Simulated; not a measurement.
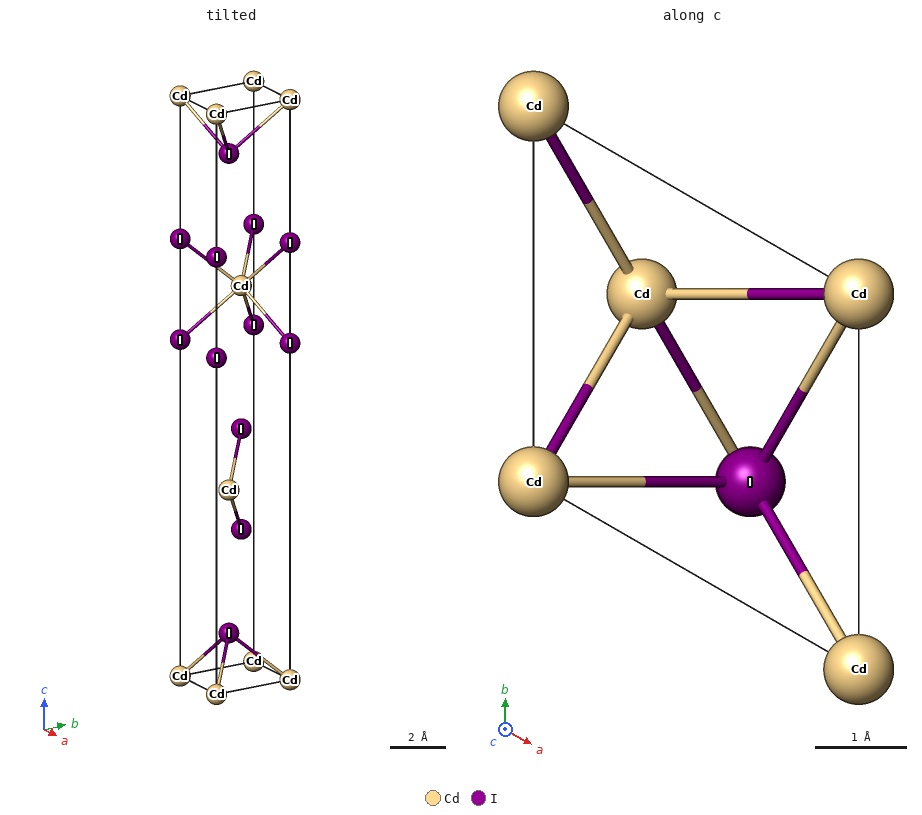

Ball-and-stick drawing of the structure, looking slightly off an axis and along the c axis. The edges of the conventional unit cell are marked.

CdI2, space group R3m (No. 160), a = 4.127 Å, b = 4.127 Å, c = 21.726 Å, α = 90.00°, β = 90.00°, γ = 120.00°. The cell started as a structure type filled with these elements by a generator (whether the compound takes this form wasn't checked). Earlier steps of the study, as a rule a relaxation of our own, may have changed the cell and positions, so they can lie some per cent off the listed ones. The program was used for an electronic-structure calculation on it.

This one geometry was computed with an electronic-structure code (DFT, plane waves, PAW) at four levels of theory: PBE, PBE with spin-orbit coupling, r2SCAN and LDA.

### Which level gives the highest pressure at this volume, and what does that say about its equilibrium volume?

Highest: PBE (1.5 GPa) and PBE with spin-orbit coupling (1.6 GPa), which points to the largest equilibrium volume. Lowest, with the smallest volume: LDA (-2.1 GPa). Levels within 0.5 GPa of each other can't be told apart.

### How does the band gap change with the level of theory?

PBE with spin-orbit coupling: a gap of 1.34 eV, indirect; LDA: a gap of 1.48 eV, indirect; PBE: a gap of 1.72 eV, indirect; r2SCAN: a gap of 2.10 eV, indirect.

### Collect the results in a table.

| level | cutoff (eV) | k-mesh of the run's cell | gap (eV) | pressure (GPa) |
| --- | --- | --- | --- | --- |
| PBE | 420 | 8×8×8 | 1.72 | 1.5 |
| PBE with spin-orbit coupling | 420 | 8×8×8 | 1.34 | 1.6 |
| r2SCAN | 500 | 8×8×8 | 2.10 | 0.8 |
| LDA | 420 | 8×8×8 | 1.48 | -2.1 |

Gaps are taken on the k-mesh, the band path or extra points of each run.

Time and hardware: 4 timed runs behind this (inputs of 3 atoms) needed 20 s to 2.3 min of wall time each, on 2 threads of Arm Neoverse N1. Of these: LDA single point, 20 s; PBE band structure, 29 s; r2SCAN single point, 55 s. Launch command: `dft run input.yaml --threads 2 --pin off --max-ram 2211MiB --backend cpu --events-out ev --progress --plain --runs-dir out`. This isn't a like-for-like benchmark. The hosts were shared, so the times are rough. The program was a development build.
